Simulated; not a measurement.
Geometry relaxation, with input and output: GaP

- system: GaP (8 atoms in the cell)
- method: DFT, r2SCAN+rVV10, plane waves, PAW, no spin polarisation

The structure was built on a prototype by a generator. The geometry comes from this level: PBEsol.

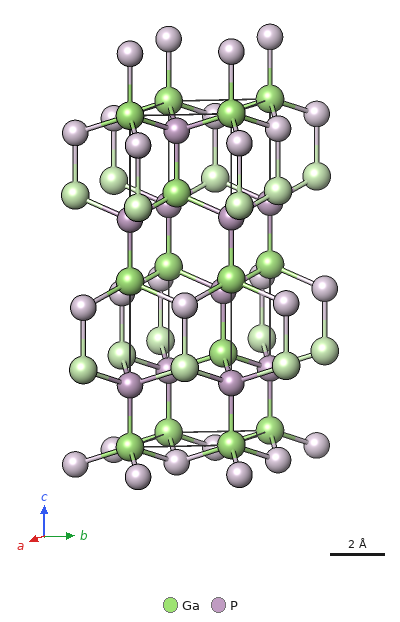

The input geometry (ball-and-stick view of the cell of the calculation, seen slightly off an axis; neighbours outside the cell are drawn fainter). An atom can appear more than once, as a periodic image.

## Summary

```tsv
quantity	value
outcome	converged
space group (tolerance 0.01 Å)	P6₃mc (186)
electrons treated	72
free energy	−18195.1718 eV
Fermi energy	7.907 eV
pressure	−0.01 GPa
final volume	160.60 Å³
largest force (length of the vector) at the end	0.002 eV/Å
final cell	a = 3.837 Å, b = 3.837 Å, c = 12.597 Å, α = 90.00°, β = 90.00°, γ = 120.00°
hardware	4 threads of Arm Neoverse V1, 24 GiB of memory available, shared host
wall time	62 s (CPU time 4 min)
peak memory	0.98 GiB
```

## Input file
```yaml
crystal:
  lattice:
    - [3.8402828455, 0.0, 0.0]
    - [-1.9201414228, 3.3257825019, 0.0]
    - [0.0, 0.0, 12.5881409617]
  atoms:
    - { symbol: Ga, position: [0.0, 0.0, 0.0003196933] }
    - { symbol: Ga, position: [0.3333333333, 0.6666666667, 0.2498712478] }
    - { symbol: Ga, position: [0.0, 0.0, 0.5003196933] }
    - { symbol: Ga, position: [0.6666666667, 0.3333333333, 0.7498712478] }
    - { symbol: P, position: [0.0, 0.0, 0.1870514362] }
    - { symbol: P, position: [0.3333333333, 0.6666666667, 0.4377576227] }
    - { symbol: P, position: [0.0, 0.0, 0.6870514362] }
    - { symbol: P, position: [0.6666666667, 0.3333333333, 0.9377576227] }
kpoints:
  mp_grid: { grid: [12, 12, 2] }
hamiltonian:
  xc: r2scan
  dispersion: rvv10
scf:
  occupations: { method: fermi_dirac, width: 0.03 }
relax:
  f_tol: 0.01
  cell: {}
  max_steps: 120
```

Run as:
```bash
dft run input.yaml --threads 4 --pin off --max-ram 4608MiB --backend cpu --events-out ev --progress --plain --runs-dir out
```

## Output
```
Engine: dft, aarch64-unknown-linux-gnu
Pseudopotentials: kind: paw
Pseudopotential: Ga, paw, valence charge 13, recommended cutoff 500 eV (meta_gga), Ga.paw
Pseudopotential: P, paw, valence charge 5, recommended cutoff 500 eV (meta_gga), P.paw
Functional definition: r2SCAN+rVV10
  parameter k0 = 0.174
  parameter k1 = 0.065
  parameter a1 = 4.9479
  exchange = r2scan_x(k0 = k0, k1 = k1, a1 = a1)
  correlation = r2scan_c + rvv10(11.95, 0.0093)
Crystal: 8 atoms, lattice volume = 160.775 Å³
Basis set: ecut = 500 eV, 4011 PW (Γ), exchange–correlation on 128×128×432 points (64 copies of the dense FFT grid, shifted against one another)
Bands: 44, of which v1, the nominal top of the filled ones, is band 36 counted from 1 (35 counted from 0)
Symmetry: 12 space group operations
Space group: P63mc (ITA 186), of the structure as read, at distance tolerance 5.4e-5 Å
k-points: 38 of 288
Non-local potential: Ga, projectors of the file, l = 0: 2, l = 1: 2, l = 2: 3, l = 3: 1
Non-local potential: P, projectors of the file, l = 0: 2, l = 1: 2, l = 2: 2
PAW form: soft (Blöchl's): semilocal exchange-correlation on the pseudo side does not see the compensation charge
rVV10 density: all electrons in the spheres
PAW frozen core: Ga, regenerated for the run's functional (the file was generated under x = pbe(κ = 0.804, μ = 0.2195149727645171), c = pbe(β = 0.06672455060314922))
PAW frozen core: P, regenerated for the run's functional (the file was generated under x = pbe(κ = 0.804, μ = 0.2195149727645171), c = pbe(β = 0.06672455060314922))
PAW one-centre angular grid: Ga, 590 points (default); XC on 160 Gauss nodes
PAW one-centre angular grid: P, 302 points (default); XC on 160 Gauss nodes
Initial density: superposition of atomic densities (neutral atoms: chi_scale 0, normalization atom), corrected by the library's trained network
Initial wavefunctions: pseudopotential atomic-orbital guess
Functional: x = r2scan, c = r2scan + rvv10(b = 11.95, C = 0.0093); τ floored in thin density (d = 2e-4 eV/Å³)
SCF iter   1: F=—  HF=-18195.140934 eV  |F-HF|=—  |Δ(HF+E_count)|=         —  Δρ=8.76e-3  dr2=8.50e-2  dr2_τ=2.93e-2  ethr=1.77e-3  ⟨swp⟩=7.9  Hψ=7560  notcnv=0
preconditioner: auto → Resta (q_TF=auto, 2.386 Å⁻¹)  ε∞=3.9  [insulator: Δε(μ)=1.677 eV  Ē_g=14.707 eV  σ=0.030 eV  W_gap=1.00  n_scr=38 (ndim 8)  ℏωp=24.8 eV  f_vac=0.017  D(μ)=0.00/eV (n_scr^D=0)  ε∞_Penn≈3.9]
SCF iter   2: F=—  HF=-18195.174571 eV  |F-HF|=—  |Δ(HF+E_count)|=   3.36e-2  Δρ=2.11e-3  dr2=6.01e-3  dr2_τ=4.07e-4  ethr=1.18e-4  ⟨swp⟩=3.0  Hψ=3733  notcnv=0  defer=110
SCF iter   3: F=—  HF=-18195.171599 eV  |F-HF|=—  |Δ(HF+E_count)|=   2.97e-3  Δρ=1.93e-3  dr2=3.11e-3  dr2_τ=6.03e-5  ethr=8.35e-6  ⟨swp⟩=2.0  Hψ=3072  notcnv=0  defer=72
automatic band count: iteration 3 solves 43 bands in place of 44: the levels show a gap, and the empty bands left out lie too high to hold charge; the band table lists the bands solved (type scf.n_extra_bands for more)
SCF iter   4: F=—  HF=-18195.171628 eV  |F-HF|=—  |Δ(HF+E_count)|=   2.95e-5  Δρ=4.05e-4  dr2=1.98e-4  dr2_τ=5.35e-6  ethr=4.31e-6  ⟨swp⟩=1.9  Hψ=1961  notcnv=0  defer=72
SCF iter   5: F=—  HF=-18195.171651 eV  |F-HF|=—  |Δ(HF+E_count)|=   2.30e-5  Δρ=6.39e-5  dr2=7.99e-6  dr2_τ=5.46e-7  ethr=2.75e-7  ⟨swp⟩=2.0  Hψ=2050  notcnv=0  defer=72
SCF iter   6: F=—  HF=-18195.171589 eV  |F-HF|=—  |Δ(HF+E_count)|=   6.22e-5  Δρ=1.35e-5  dr2=2.94e-7  dr2_τ=1.14e-8  ethr=1.11e-8  ⟨swp⟩=2.9  Hψ=3186  notcnv=0  defer=72
SCF iter   7: F=—  HF=-18195.171589 eV  |F-HF|=—  |Δ(HF+E_count)|=   8.51e-8  Δρ=6.71e-6  dr2=6.06e-8  dr2_τ=4.62e-9  ethr=1.39e-10  ⟨swp⟩=5.1  Hψ=6500  notcnv=0
SCF iter   8: F=-18195.171589 eV  HF=-18195.171589 eV  |F-HF|=2.40e-9  |Δ(HF+E_count)|=   4.16e-8  Δρ=1.62e-6  dr2=3.83e-9  dr2_τ=1.72e-10  ethr=8.42e-11  ⟨swp⟩=4.6  Hψ=5990  notcnv=0
SCF 1 converged in 8 iterations: F = -18195.171589 eV  dr2 = 3.83e-9
  greatest PAW one-centre occupation: 0.993 electrons in one spin orbital (limit 2), on the Ga atom at site 3 (counted from 0), in its partial waves of l = 2
relax step   1: F+E_penalty+E_count = -18195.17158892 eV  Δ(F+E_penalty+E_count) = +0.000e0 eV  max|allowed force component| = 6.230e-3 eV/Å  Δτ_max = 0.0000 Å  P = -0.105 GPa  Ω = 160.775 Å³  (8 SCF iters, dr2 threshold 1.00e-7 eV, accepted)
Crystal: 8 atoms, lattice volume = 160.628 Å³
Basis set: ecut = 500 eV, 4023 PW (Γ), exchange–correlation on 128×128×432 points (64 copies of the dense FFT grid, shifted against one another)
rVV10 density: all electrons in the spheres
Initial density: handed on by an earlier stage of this run
Initial wavefunctions: those handed on with the density
iter 1 solved again at ethr=5.60e-8 eV; its pass at ethr=3.10e-3 eV (dr2=4.03e-5 eV) is discarded
SCF iter   1: F=—  HF=-18195.171572 eV  |F-HF|=—  |Δ(HF+E_count)|=         —  Δρ=2.31e-4  dr2=5.04e-5  dr2_τ=7.32e-5  ethr=5.60e-8  ⟨swp⟩=3.1  Hψ=8358  notcnv=0
automatic band count: iteration 1 solves 43 bands in place of 44: the levels show a gap, and the empty bands left out lie too high to hold charge; the band table lists the bands solved (type scf.n_extra_bands for more)
preconditioner: auto → Resta (q_TF=auto, 2.387 Å⁻¹)  ε∞=4.0  [insulator: Δε(μ)=1.752 eV  Ē_g=14.396 eV  σ=0.030 eV  W_gap=1.00  n_scr=38 (ndim 8)  ℏωp=24.9 eV  f_vac=0.012  D(μ)=0.00/eV (n_scr^D=0)  ε∞_Penn≈4.0]
SCF iter   2: F=—  HF=-18195.171781 eV  |F-HF|=—  |Δ(HF+E_count)|=   2.09e-4  Δρ=1.38e-4  dr2=2.24e-5  dr2_τ=9.53e-8  ethr=5.60e-8  ⟨swp⟩=2.1  Hψ=3007  notcnv=0
SCF iter   3: F=—  HF=-18195.171780 eV  |F-HF|=—  |Δ(HF+E_count)|=   1.33e-6  Δρ=2.25e-5  dr2=9.49e-7  dr2_τ=6.51e-8  ethr=3.11e-8  ⟨swp⟩=2.0  Hψ=2239  notcnv=0
SCF iter   4: F=—  HF=-18195.171780 eV  |F-HF|=—  |Δ(HF+E_count)|=   1.26e-7  Δρ=1.12e-5  dr2=1.49e-7  dr2_τ=2.26e-9  ethr=1.32e-9  ⟨swp⟩=2.0  Hψ=3015  notcnv=0
SCF iter   5: F=-18195.171780 eV  HF=-18195.171780 eV  |F-HF|=4.26e-8  |Δ(HF+E_count)|=   2.60e-8  Δρ=5.50e-6  dr2=5.55e-8  dr2_τ=6.19e-10  ethr=1.15e-10  ⟨swp⟩=4.7  Hψ=6043  notcnv=0
SCF 2 converged in 5 iterations: F = -18195.171780 eV  dr2 = 5.55e-8
relax step   2: F+E_penalty+E_count = -18195.17178013 eV  Δ(F+E_penalty+E_count) = -1.912e-4 eV  max|allowed force component| = 7.835e-3 eV/Å  Δτ_max = 0.0017 Å  P = -0.026 GPa  Ω = 160.628 Å³  energy of the carried Pulay correction = +4.029e-5 eV  (5 SCF iters, dr2 threshold 8.25e-8 eV, accepted)
Crystal: 8 atoms, lattice volume = 160.601 Å³
rVV10 density: all electrons in the spheres
iter 1 solved again at ethr=6.68e-9 eV; its pass at ethr=3.10e-3 eV (dr2=4.81e-6 eV) is discarded
SCF iter   1: F=—  HF=-18195.171810 eV  |F-HF|=—  |Δ(HF+E_count)|=         —  Δρ=8.50e-5  dr2=5.89e-6  dr2_τ=9.85e-6  ethr=6.68e-9  ⟨swp⟩=3.2  Hψ=8173  notcnv=0
automatic band count: iteration 1 solves 43 bands in place of 44: the levels show a gap, and the empty bands left out lie too high to hold charge; the band table lists the bands solved (type scf.n_extra_bands for more)
preconditioner: auto → Resta (q_TF=auto, 2.387 Å⁻¹)  ε∞=4.0  [insulator: Δε(μ)=1.752 eV  Ē_g=14.397 eV  σ=0.030 eV  W_gap=1.00  n_scr=38 (ndim 8)  ℏωp=24.9 eV  f_vac=0.012  D(μ)=0.00/eV (n_scr^D=0)  ε∞_Penn≈4.0]
SCF iter   2: F=—  HF=-18195.171837 eV  |F-HF|=—  |Δ(HF+E_count)|=   2.64e-5  Δρ=5.06e-5  dr2=2.66e-6  dr2_τ=1.18e-8  ethr=6.68e-9  ⟨swp⟩=2.0  Hψ=3009  notcnv=0
SCF iter   3: F=—  HF=-18195.171837 eV  |F-HF|=—  |Δ(HF+E_count)|=   2.06e-8  Δρ=7.81e-6  dr2=9.71e-8  dr2_τ=5.03e-9  ethr=3.69e-9  ⟨swp⟩=2.0  Hψ=2246  notcnv=0
SCF iter   4: F=—  HF=-18195.171837 eV  |F-HF|=—  |Δ(HF+E_count)|=   1.25e-8  Δρ=4.37e-6  dr2=1.93e-8  dr2_τ=3.92e-10  ethr=2.83e-11  ⟨swp⟩=5.4  Hψ=6642  notcnv=0
SCF iter   5: F=-18195.171837 eV  HF=-18195.171837 eV  |F-HF|=1.23e-9  |Δ(HF+E_count)|=   8.70e-9  Δρ=2.11e-6  dr2=6.56e-9  dr2_τ=6.95e-11  ethr=2.68e-11  ⟨swp⟩=4.1  Hψ=5879  notcnv=0
SCF 3 converged in 5 iterations: F = -18195.171837 eV  dr2 = 6.56e-9
relax step   3: F+E_penalty+E_count = -18195.17183653 eV  Δ(F+E_penalty+E_count) = -5.640e-5 eV  max|allowed force component| = 1.936e-3 eV/Å  Δτ_max = 0.0006 Å  P = -0.010 GPa  Ω = 160.601 Å³  energy of the carried Pulay correction = +4.766e-5 eV  (5 SCF iters, dr2 threshold 2.04e-8 eV, accepted)
rVV10 density: all electrons in the spheres
Initial wavefunctions: pseudopotential atomic-orbital guess (no wavefunctions were taken with the density)
iter 1 solved again at ethr=1.10e-6 eV; its pass at ethr=3.10e-3 eV (dr2=7.94e-4 eV) is discarded
SCF iter   1: F=—  HF=-18195.171847 eV  |F-HF|=—  |Δ(HF+E_count)|=         —  Δρ=5.25e-6  dr2=2.16e-8  dr2_τ=3.22e-9  ethr=1.10e-6  ⟨swp⟩=3.0  Hψ=11285  notcnv=0
eigensolver tolerance schedule: the retry pair's looser diagonalisation over-reported the residual by 36736.55 of it (diagonalisation noise at an unbounded share of the residual, at the tolerance the schedule requests for it); recorded, not acted on — ethr = c·dr2/N_el stays at c = 1.0e-1
preconditioner: auto → Resta (q_TF=auto, 2.387 Å⁻¹)  ε∞=3.9  [insulator: Δε(μ)=1.752 eV  Ē_g=14.581 eV  σ=0.030 eV  W_gap=1.00  n_scr=38 (ndim 8)  ℏωp=24.9 eV  f_vac=0.012  D(μ)=0.00/eV (n_scr^D=0)  ε∞_Penn≈3.9]
SCF iter   2: F=—  HF=-18195.171781 eV  |F-HF|=—  |Δ(HF+E_count)|=   6.58e-5  Δρ=2.19e-6  dr2=6.46e-9  dr2_τ=7.27e-10  ethr=3.00e-11  ⟨swp⟩=4.0  Hψ=4856  notcnv=0
SCF iter   3: F=—  HF=-18195.171781 eV  |F-HF|=—  |Δ(HF+E_count)|=   3.58e-9  Δρ=1.20e-6  dr2=1.60e-9  dr2_τ=1.19e-10  ethr=8.97e-12  ⟨swp⟩=2.0  Hψ=3048  notcnv=0
SCF iter   4: F=—  HF=-18195.171781 eV  |F-HF|=—  |Δ(HF+E_count)|=   1.72e-9  Δρ=5.86e-7  dr2=4.00e-10  dr2_τ=3.15e-11  ethr=2.23e-12  ⟨swp⟩=2.0  Hψ=3039  notcnv=0
SCF iter   5: F=-18195.171781 eV  HF=-18195.171781 eV  |F-HF|=1.82e-11  |Δ(HF+E_count)|=  7.28e-11  Δρ=1.35e-7  dr2=2.78e-11  dr2_τ=7.54e-13  ethr=1.00e-12  ⟨swp⟩=3.2  Hψ=7238  notcnv=0
SCF 4 converged in 5 iterations: F = -18195.171781 eV  dr2 = 2.78e-11
  greatest PAW one-centre occupation: 0.993 electrons in one spin orbital (limit 2), on the Ga atom at site 1 (counted from 0), in its partial waves of l = 2
relax step   4: F+E_penalty+E_count = -18195.17178100 eV  Δ(F+E_penalty+E_count) = +5.554e-5 eV  max|allowed force component| = 1.923e-3 eV/Å  Δτ_max = 0.0000 Å  P = -0.010 GPa  Ω = 160.601 Å³  stress off target by 1.28e-2 GPa  SCF on the basis re-selected at this cell (its energy is not comparable with the rows above)  (5 SCF iters)
```

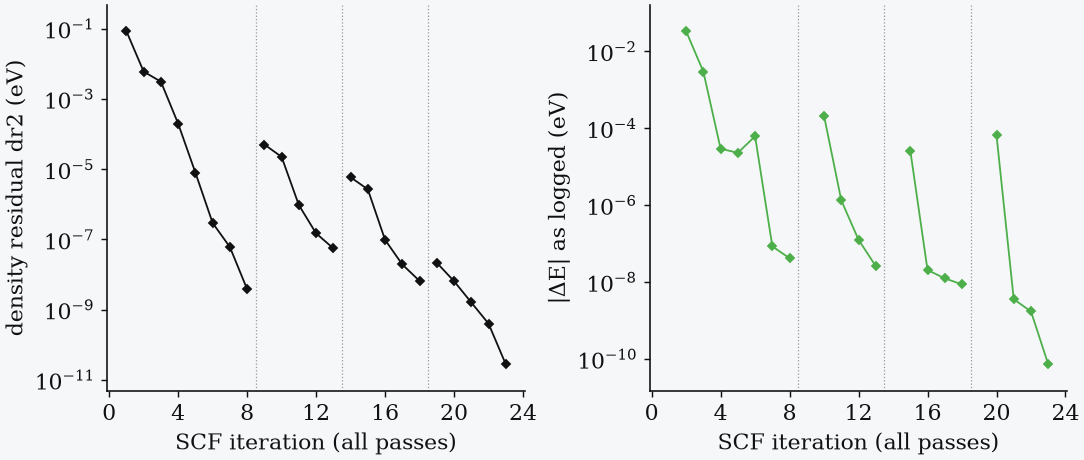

Convergence of the self-consistent field: density residual dr2 and size of the energy change against the SCF iteration. The dotted lines part the SCF passes of the relaxation: geometry steps, rejected trials and re-solves on a re-selected basis. The passes take 8, 5, 5 and 5 iterations.

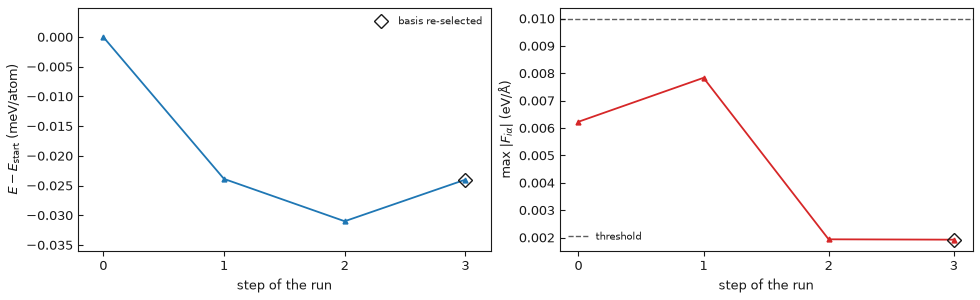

Progress of the relaxation, step by step (the first geometry is step 0 here and step 1 in the log). No atom moves by more than 0.005 Å relative to the cell. The energy falls by next to nothing (0.0 meV per atom) in 2 geometry steps. The largest force component goes from 0.0062 to 0.0019 eV/Å. Pressure: −0.11 GPa at the start and −0.01 GPa at the end. A last SCF at the same geometry on a re-selected plane-wave basis shifts the energy by +0.0 meV per atom.

```
basis re-selected at this cell: Δ(F+E_penalty+E_count) = +5.554e-5 eV, ΔP = -0.000 GPa vs the last step (what re-selecting the basis moved, of the pressure what is left beyond the Pulay correction that the steps carried, after the strain that the cell walked since its last selection, with what the two solves' SCF thresholds leave and, on support functions, any second-order correction that the steps lacked; it is no measure of the basis error at this ecutwfc). This SCF's stress stands 1.28e-2 GPa from its target on what of the cell is left free (relax.cell.stress_tol is 5.00e-2 GPa) and its largest allowed force component is 1.92e-3 eV/Å (relax.f_tol is 1.00e-2 eV/Å): within both
SCF converged after 5 iterations
Free energy (F): -18195.171781 eV
Harris-Foulkes:  -18195.171781 eV  (|F-HF|=1.82e-11)
Internal energy: -18195.171781 eV  (E = F + TS)
E sigma→0 (E₀):  -18195.171781 eV
Fermi energy:    7.906634 eV
--- Per-component energies (eV) ---
  E_band       = -264.744672
  E_kinetic    = 742.406354
  E_local      = -8791.560018  (includes V_loc(G=0)·N_el)
  E_nonlocal   = 1841.364377
  E_hartree    = 4074.370665
  E_xc         = -477.548468
  E_vxc        = -498.342713  (∫ρ·V_xc dr)
  E_paw        = -10318.910046  (= ΣΔE_a)
  E_vpaw       = -1731.418218  (= ΣTr[D̂ρ^β])
  E_aug_tail   = -0.000052  (compensation charges beyond the density's cutoff)
  E_vtau       = 24.063930  (kinetic-family band-sum trace: ∫τ·v_τ [+ j·A + Jᵃ·Aᵃ] dr)
  E_ewald      = -5262.318944
  E_core_change = -2.975648  (= ΣΔE_core)
  E_smearing   = -0.000000  (= −TS)
  E_closure    = -0.000000  (closes the sum)
  Σ components = -18195.171781   (vs F -18195.171781, Δ=0.00e0)
--- Forces (eV/Å), atoms counted from 1 ---
  atom   1  Ga    -0.00000000     0.00000000    -0.00146053
  atom   2  Ga     0.00000000     0.00000000    -0.00192278
  atom   3  Ga     0.00000000    -0.00000000    -0.00146053
  atom   4  Ga     0.00000000    -0.00000000    -0.00192278
  atom   5  P      0.00000000    -0.00000000     0.00163749
  atom   6  P      0.00000000     0.00000000     0.00174631
  atom   7  P     -0.00000000     0.00000000     0.00163749
  atom   8  P     -0.00000000    -0.00000000     0.00174631
  max |Σ_I F_I| component: 9.91e-7 eV/Å
--- Stress (GPa, compression-positive) ---
       -0.012778       0.000000       0.000000
        0.000000      -0.012778       0.000000
        0.000000       0.000000      -0.004973
  P = ⅓ Tr σ = -0.0102 GPa (-0.102 kbar)
--- Relaxed structure (3 steps of the walk, 3 accepted, 1 SCFs on fresh bases) ---
  F+E_penalty+E_count = -18195.17178100 eV   max|allowed force component| = 1.923e-3 eV/Å   (the final SCF, on the basis selected at the relaxed cell)
  cell:  # Å, volume = 160.6012 Å³
    - [3.836827448588038, 2.8841578845276672e-11, -7.084288706510467e-37]
    - [-1.9184137243189965, 3.322790040400252, -7.572194293976601e-35]
    - [-2.322173349095445e-36, -2.879494952878352e-34, 12.597185957120558]
  atoms:
    - { symbol: Ga, position: [-1.829981771319122e-34, 1.731240109561677e-34, 0.00040663969938340734] }
    - { symbol: Ga, position: [0.33333333333333326, 0.6666666666666666, 0.24993788412603632] }
    - { symbol: Ga, position: [1.0497563744640068e-34, -1.990624516293601e-35, 0.5004066396993834] }
    - { symbol: Ga, position: [0.6666666666666666, 0.3333333333333332, 0.7499378841260363] }
    - { symbol: P, position: [2.139108469912834e-35, -1.9906245162210487e-35, 0.18697376997300588] }
    - { symbol: P, position: [0.33333333333333326, 0.6666666666666666, 0.4376817062015744] }
    - { symbol: P, position: [-1.381929124691908e-34, 6.213161368873143e-35, 0.6869737699730059] }
    - { symbol: P, position: [0.6666666666666666, 0.3333333333333332, 0.9376817062015742] }
```

## Trajectory as extended XYZ (Å, eV, eV/Å), 4 frames, from step=1 to step=4
```
8
Lattice="3.8403 0.0000 0.0000 -1.9201 3.3258 0.0000 0.0000 0.0000 12.5881" Properties=species:S:1:pos:R:3:forces:R:3 step=1 energy=-18195.17159 pressure_GPa=-0.11
Ga    0.0000    0.0000    0.0040    0.0000   0.0000   0.0062
Ga    0.0000    2.2172    3.1454    0.0000   0.0000   0.0014
Ga    0.0000    0.0000    6.2981    0.0000   0.0000   0.0062
Ga    1.9201    1.1086    9.4395    0.0000   0.0000   0.0014
P     0.0000    0.0000    2.3546    0.0000   0.0000  -0.0052
P     0.0000    2.2172    5.5106    0.0000   0.0000  -0.0025
P     0.0000    0.0000    8.6487    0.0000   0.0000  -0.0052
P     1.9201    1.1086   11.8046    0.0000   0.0000  -0.0025
8
Lattice="3.8360 0.0000 0.0000 -1.9180 3.3221 0.0000 0.0000 0.0000 12.6049" Properties=species:S:1:pos:R:3:forces:R:3 step=2 energy=-18195.17178 pressure_GPa=-0.03
Ga    0.0000    0.0000    0.0057    0.0000   0.0000  -0.0069
Ga    0.0000    2.2147    3.1511    0.0000   0.0000  -0.0070
Ga    0.0000    0.0000    6.3082    0.0000   0.0000  -0.0069
Ga    1.9180    1.1074    9.4535    0.0000   0.0000  -0.0070
P     0.0000    0.0000    2.3561    0.0000   0.0000   0.0079
P     0.0000    2.2147    5.5163    0.0000   0.0000   0.0062
P     0.0000    0.0000    8.6586    0.0000   0.0000   0.0079
P     1.9180    1.1074   11.8188    0.0000   0.0000   0.0062
8
Lattice="3.8368 0.0000 0.0000 -1.9184 3.3228 0.0000 0.0000 0.0000 12.5972" Properties=species:S:1:pos:R:3:forces:R:3 step=3 energy=-18195.17184 pressure_GPa=-0.01
Ga    0.0000    0.0000    0.0051    0.0000   0.0000  -0.0015
Ga    0.0000    2.2152    3.1485    0.0000   0.0000  -0.0019
Ga    0.0000    0.0000    6.3037    0.0000   0.0000  -0.0015
Ga    1.9184    1.1076    9.4471    0.0000   0.0000  -0.0019
P     0.0000    0.0000    2.3553    0.0000   0.0000   0.0016
P     0.0000    2.2152    5.5136    0.0000   0.0000   0.0017
P     0.0000    0.0000    8.6539    0.0000   0.0000   0.0016
P     1.9184    1.1076   11.8122    0.0000   0.0000   0.0017
8
Lattice="3.8368 0.0000 0.0000 -1.9184 3.3228 0.0000 0.0000 0.0000 12.5972" Properties=species:S:1:pos:R:3:forces:R:3 step=4 energy=-18195.17178 pressure_GPa=-0.01
Ga    0.0000    0.0000    0.0051    0.0000   0.0000  -0.0015
Ga    0.0000    2.2152    3.1485    0.0000   0.0000  -0.0019
Ga    0.0000    0.0000    6.3037    0.0000   0.0000  -0.0015
Ga    1.9184    1.1076    9.4471    0.0000   0.0000  -0.0019
P     0.0000    0.0000    2.3553    0.0000   0.0000   0.0016
P     0.0000    2.2152    5.5136    0.0000   0.0000   0.0017
P     0.0000    0.0000    8.6539    0.0000   0.0000   0.0016
P     1.9184    1.1076   11.8122    0.0000   0.0000   0.0017
```
